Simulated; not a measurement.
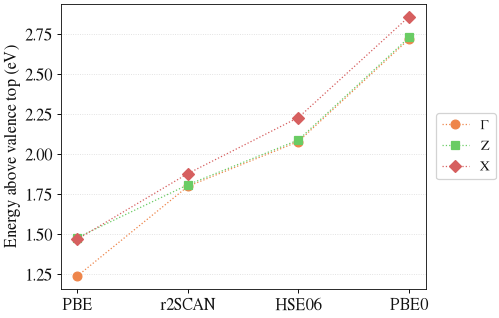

Lowest conduction level at each named k point, counted from the valence-band top at Γ, by several methods on one cell of chalcopyrite-type AlGaAs2, space group I-42d, 8 atoms in the primitive cell, relaxed with r2SCAN; a = 5.673 Å, c = 11.350 Å (tetragonal axes). All runs are without spin-orbit coupling and carry no moments. In reduced coordinates of the cell that was run, Z is (0.5, 0.5, −0.5) and X is (0, 0, 0.5).

### Does HSE06 shift these levels rigidly from PBE?

The shifts are +0.84 eV at Γ, +0.61 eV at Z and +0.76 eV at X, and at points that aren't plotted +0.80 eV (N), +0.78 eV (P), +0.66 eV (Σ) and +0.77 eV (Y): over the named points that both runs hold, a spread of 0.23 eV on a mean of 0.75 eV, so one shift describes them only roughly.

### How do the methods rank at Γ?

From low to high: PBE 1.24, r2SCAN 1.80, HSE06 2.08, PBE0 2.72 eV.

```csv
method,program,Γ (eV),Z (eV),X (eV)
PBE,unnamed code,1.24,1.48,1.47
r2SCAN,unnamed code,1.80,1.81,1.88
HSE06,unnamed code,2.08,2.09,2.23
PBE0,unnamed code,2.72,2.73,2.86
```

Settings. PBE: built-in PAW set, 6×6×6 k mesh, 420 eV cutoff, Fermi-Dirac smearing of 0.02 eV. r2SCAN: built-in PAW set, 6×6×6 k mesh, 500 eV cutoff, fixed occupations. HSE06: built-in PAW set, 4×4×4 k mesh, 420 eV cutoff, fixed occupations. PBE0: built-in PAW set, 4×4×4 k mesh, 420 eV cutoff, fixed occupations.

Spin-orbit coupling is left out, which matters for As. The cell was built by a generator and needn't be a form met in nature. r2SCAN, HSE06 and PBE0: the PAW data sets were made with another functional. LDA, GGA and most meta-GGA functionals understate gaps. HSE06 and PBE0: the k mesh is thin for exact exchange. In reduced coordinates of the cell that was run, N is (0, 0.5, 0), P is (0.25, 0.25, 0.25), Σ is (−0.312, 0.312, 0.312) and Y is (−0.125, 0.125, 0.5).

Wall times with 8 atoms in the input: PBE band structure, 15 s; r2SCAN single point, 17 s; PBE0 single point, 3.1 min; HSE06 single point, 3.3 min. They ran on 4 threads of Arm Neoverse V2. Launch command: `dft run input.yaml --threads 4 --pin off --max-ram 6451MiB --backend cpu --events-out ev --progress --plain --runs-dir out`. The times give a sense of scale, and aren't a controlled comparison. The hosts were shared with other jobs. The program was a development build.
